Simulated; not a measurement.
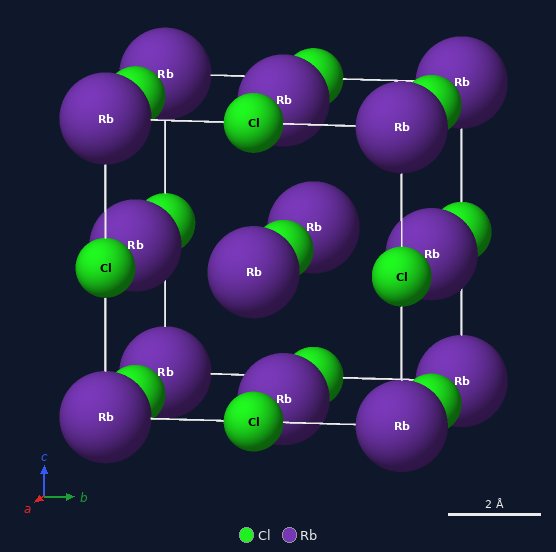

Crystal structure, spheres-only style, seen slightly off an axis. The edges of the drawn cell (a repeat of the simulation cell) are marked.

RbCl, a = 6.744 Å, b = 6.612 Å, c = 6.612 Å, α = 90.00°, β = 90.00°, γ = 90.00°. Strictly the space group is I4/mmm (No. 139, within 0.01 Å). It is a distorted form of a face-centred cubic structure, space group Fm-3m (No. 225) within 0.25 Å: rock salt (NaCl type). Its origin is a structure type filled with these elements by a generator (whether the compound takes this form wasn't checked). The cell was then strained or its atoms displaced on purpose. An electronic-structure calculation with the program was run on it.

This one geometry was computed with an electronic-structure code (DFT, plane waves, PAW) at three levels of theory: PBE, HSE06 and r2SCAN. It was relaxed with r2SCAN and then strained.

Question: How does the band gap change with the level of theory?

Answer: PBE: a gap of 4.89 eV, direct; r2SCAN: a gap of 5.48 eV, direct; HSE06: a gap of 6.18 eV, direct.

Question: Collect the results in a table.

Answer:
| level | cutoff (eV) | k-mesh of the run's cell | gap (eV) | pressure (GPa) |
| --- | --- | --- | --- | --- |
| PBE | 420 | 6×6×6 | 4.89 | 0.3 |
| HSE06 | 420 | 4×4×4 | 6.18 | 0.0 |
| r2SCAN | 500 | 6×6×6 | 5.48 | -0.3 |

Gaps are taken on the k-mesh, the band path or extra points of each run.

Wall time of the runs with 2 atoms in the input: PBE single point, 0.79 s; r2SCAN single point, 2 s; HSE06 single point, 13 s. They ran on 4 threads of Arm Neoverse V1. Launch command: `dft run input.yaml --threads 4 --pin off --max-ram 4608MiB --backend cpu --events-out ev --progress --plain --runs-dir out`. This isn't a like-for-like benchmark. The hosts were shared, so the times are rough. The program was a development build.
